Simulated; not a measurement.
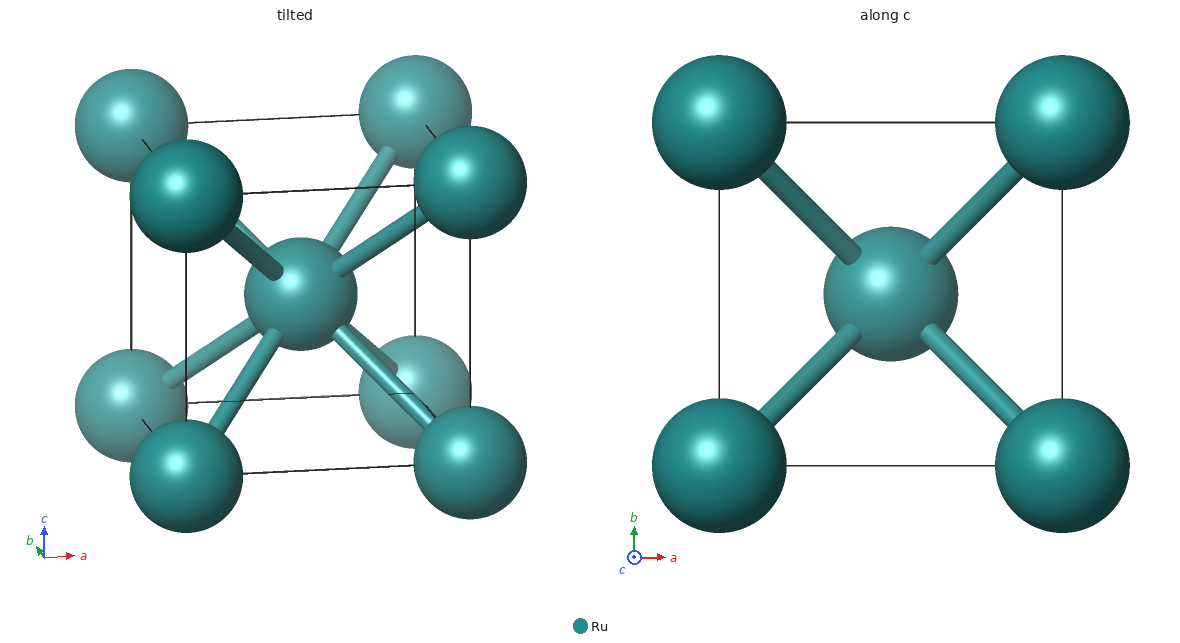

We look at a ball-and-stick model of the crystal slightly off an axis and along the c axis. The wireframe shows the conventional unit cell.

Ru, space group Im-3m (No. 229), a = 3.05 Å, b = 3.05 Å, c = 3.05 Å, α = 90.00°, β = 90.00°, γ = 90.00°.

Level of theory: DFT HSE06, scalar-relativistic, plane waves, PAW. Settings were a plane-wave cutoff of 420 eV, k-points about 0.29 Å⁻¹ apart, Gaussian smearing of 0.05 eV, no spin polarisation.

> How large a gap does the method give, if there is one?

No gap: in this calculation bands cross the Fermi level.

> How far is the cell from zero pressure?

The computed pressure is -12.5 GPa (stretched: it would shrink).

The cell started as a structure type filled with this element by a generator (whether the element takes this form wasn't checked). Earlier steps of the study may have refined or changed the cell and positions. It was run through an electronic-structure code as a DFT input.

At this level of theory the cell isn't at rest (stretched, at -13 GPa), so its distances can differ from those at equilibrium, the more so the softer the solid.

Run time: the HSE06 single point behind this took 11 s on 4 threads (processor not recorded). The program was a development build.
